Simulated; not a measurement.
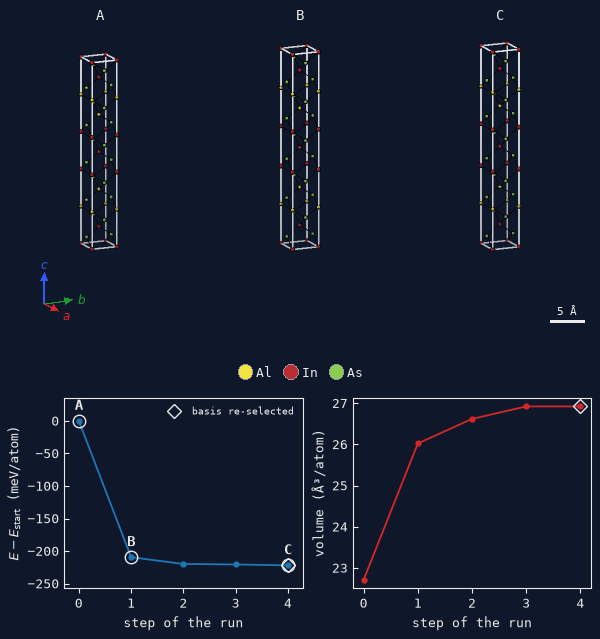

Frames of a relaxation of a crystal of Al2In3As5 (a generated structure, set up in I-4m2) (coarse preliminary run), marked on the history of the run. The picture is a ball-and-stick view of the conventional cell (2 times the calculation's cell), seen slightly off an axis. Lengths and directions refer to the drawn axes.

Theory: DFT PBE, scalar-relativistic, plane waves, PAW.

The input:
```yaml
crystal:
  lattice:
    - [-2.00246916, 2.00246916, 14.15959525]
    - [2.00246916, -2.00246916, 14.15959525]
    - [2.00246916, 2.00246916, -14.15959525]
  atoms:
    - { symbol: Al, position: [0.2, 0.2, 0.0] }
    - { symbol: Al, position: [0.8, 0.8, 0.0] }
    - { symbol: In, position: [0.6, 0.6, 0.0] }
    - { symbol: In, position: [0.4, 0.4, 0.0] }
    - { symbol: In, position: [0.0, 0.0, 0.0] }
    - { symbol: As, position: [0.25, 0.75, 0.5] }
    - { symbol: As, position: [0.85, 0.35, 0.5] }
    - { symbol: As, position: [0.45, 0.95, 0.5] }
    - { symbol: As, position: [0.05, 0.55, 0.5] }
    - { symbol: As, position: [0.65, 0.15, 0.5] }
basis:
  ecutwfc: 420
kpoints:
  mp_grid: { grid: [6, 6, 6] }
hamiltonian:
  xc: pbe
scf:
  occupations: { method: gaussian, width: 0.1 }
  lower_state_search: "off"
output:
  forces: true
  stress: true
  eigenvalues: true
relax:
  adjacent_minimum: "off"
  f_tol: 0.04
  max_steps: 70
  cell: { stress_tol: 0.4 }
```

Launched with:
```bash
dft run input.yaml --threads 4 --pin off --max-ram 8192MiB --backend cpu --events-out ev --progress --plain --runs-dir out
```

Describe the path.

Answer. After 3 accepted moves (4 points after the start) the energy has fallen by 222 meV per atom. Largest force component: 2 eV/Å at the start, 0.0077 eV/Å at the end. The pressure goes from 15.30 to 0.11 GPa. The SCF was repeated once at an unchanged geometry on a basis and grid sized afresh for the cell, which shifted the energy by 1.3 meV per atom at most. The largest moves relative to the cell, 0.29 Å, are those of As7 and As10. As7 goes along −c. Largest moves by element: As 0.29 Å, In 0.18 Å, Al 0.13 Å. The drawn cell changes as follows: a = b 4.005 → 4.237 Å (+5.8 %), c 28.319 → 29.988 Å (+5.9 %); the volume changes by +18.5 %. Near-neighbour distances that change, for instance: In3–As10 2.453 → 2.658 Å, In3–As9 2.453 → 2.649 Å, Al1–As6 2.453 → 2.521 Å, Al1–As10 2.453 → 2.509 Å. Bond angles that change, for instance: Al2–As7–Al2 109.5° → 115.2°, As10–Al1–As10 109.5° → 115.2°, Al1–As6–Al1 109.5° → 114.3°. The space group stays I-4m2 (No. 119). Cost: 2.3 min on 4 threads of AMD EPYC (Zen 3), on a shared host, peak memory 0.99 GiB. From step 0 to 1: As atoms move most (0.20 Å), volume +14.6 %, energy −209 meV per atom. From step 1 to 4: In and As atoms move most (0.09 Å), volume +3.5 %, energy −12.5 meV per atom.
